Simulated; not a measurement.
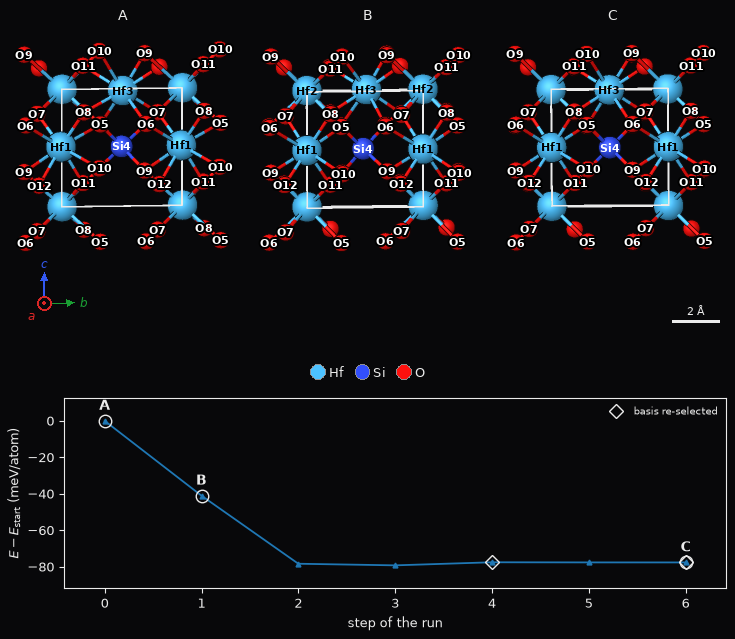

Frames of a relaxation of a crystal of Hf3SiO8 (a generated structure, set up in P1) (coarse preliminary run), marked on the history of the run. Style: ball-and-stick. Shown: the cell of the calculation, along the a axis.

Method: DFT PBE, scalar-relativistic, plane waves, PAW.

Input
```yaml
crystal:
  lattice:
    - [5.0863514634, -0.0186639821, -0.0474359213]
    - [-0.0186639821, 5.1999506652, 0.0332749999]
    - [-0.0474359213, 0.0332749999, 5.0717689061]
  atoms:
    - { symbol: Hf, position: [-0.0083221597, -0.0057807285, 0.5115298866] }
    - { symbol: Hf, position: [0.4967122892, 0.0037699274, 0.0013163819] }
    - { symbol: Hf, position: [0.0181499607, 0.5070009968, -0.0164186495] }
    - { symbol: Si, position: [0.5035163263, 0.4980577237, 0.5080368996] }
    - { symbol: O, position: [0.6787113895, 0.3220291274, 0.6981104087] }
    - { symbol: O, position: [0.3010495014, 0.7022266132, 0.6963617099] }
    - { symbol: O, position: [0.8089476166, 0.7980661431, 0.7949511989] }
    - { symbol: O, position: [0.1930526741, 0.1851579942, 0.8019623924] }
    - { symbol: O, position: [0.7078455973, 0.6897070068, 0.299309838] }
    - { symbol: O, position: [0.2997756906, 0.3115823462, 0.32338818] }
    - { symbol: O, position: [0.8019198898, 0.1764143822, 0.1991812298] }
    - { symbol: O, position: [0.1986412242, 0.8117684674, 0.1822705238] }
basis:
  ecutwfc: 420
kpoints:
  mp_grid: { grid: [4, 4, 4] }
hamiltonian:
  xc: pbe
scf:
  occupations: { method: gaussian, width: 0.1 }
  lower_state_search: "off"
output:
  forces: true
  stress: true
  eigenvalues: true
relax:
  adjacent_minimum: "off"
  f_tol: 0.025
  max_steps: 60
  cell: { stress_tol: 0.25 }
```

Launched with:
```bash
dft run input.yaml --threads 4 --pin off --max-ram 8192MiB --backend cpu --events-out ev --progress --plain --runs-dir out
```

**Describe the path.**

Over 4 accepted moves (6 points after the start) the energy falls by 77.6 meV per atom. The largest force component goes from 2.4 to 0.0013 eV/Å. The pressure goes from −6.97 to −0.03 GPa. The SCF was repeated twice at an unchanged geometry on a basis and grid sized afresh for the cell, which shifted the energy by 1.7 meV per atom at most. The largest move relative to the cell is that of Hf3, 0.13 Å along [−2 −1 2]. Largest moves by element: Hf 0.13 Å, O 0.11 Å, Si 0.05 Å. The volume changes by −4.6 %, with a 5.087 → 5.038 Å (−1.0 %), b 5.200 → 5.040 Å (−3.1 %), c 5.072 → 5.038 Å (−0.7 %), α 89.3° → 90.0°, β 91.1° → 90.0°, γ 90.4° → 90.0°. Near-neighbour distances that change, for instance: Hf3–O11 2.309 → 2.073 Å, Hf1–O5 2.544 → 2.393 Å, Hf1–O12 2.218 → 2.073 Å, Hf2–O7 2.209 → 2.073 Å. Bond angles that change, for instance: Hf1–O9–Si4 116.7° → 120.7°, Hf2–O10–Hf3 92.5° → 96.3°, Hf1–O5–Hf3 92.8° → 96.3°. The space group (tolerance 0.01 Å) goes from P1 (No. 1) to P-43m (No. 215). Energy changes below include the shifts from bases selected anew. From step 0 to 1: O10 moves most (0.16 Å), volume −5.8 %, energy −41.0 meV per atom. From step 1 to 6: O atoms move most (0.10 Å), volume +1.3 %, energy −36.6 meV per atom.

Timing: the PBE cell relaxation behind this (12 atoms in its input) took 2.7 min of wall time on 4 threads of Arm Neoverse N1, with a peak memory of 0.68 GiB. The host was shared, and the program was a development build.
